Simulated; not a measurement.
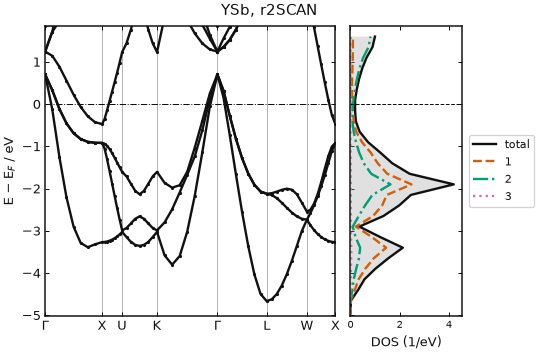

Band structure and density of states. Energies are counted from the Fermi level. The path runs straight from each named point to the next. The partial curves are projected on Löwdin-orthogonalised atomic shells.

Calculation on YSb, space group Fm-3m, 2 atoms in the cell, a structure borrowed from another compound.

Computed with an electronic-structure code: DFT with r2SCAN, PAW plane waves, no spin polarisation, 10×10×10 k mesh, 500 eV cutoff.

Question: Assign each number in the legend. The candidates: Sb 5p, Sb 5s, Y 4d.

Answer: 1 is Sb 5p; 2 is Y 4d; 3 is Sb 5s.

Question: Metal, semiconductor or insulator?

Answer: A metal: 4 bands cross the Fermi level along this path.

The structure was built from a prototype or by substitution, so it need not be a known phase. The cell is at 6 GPa in this functional.

The run behind this (2 atoms in its input) needed 30 s of wall time on one thread (processor not recorded). The program was a development build.
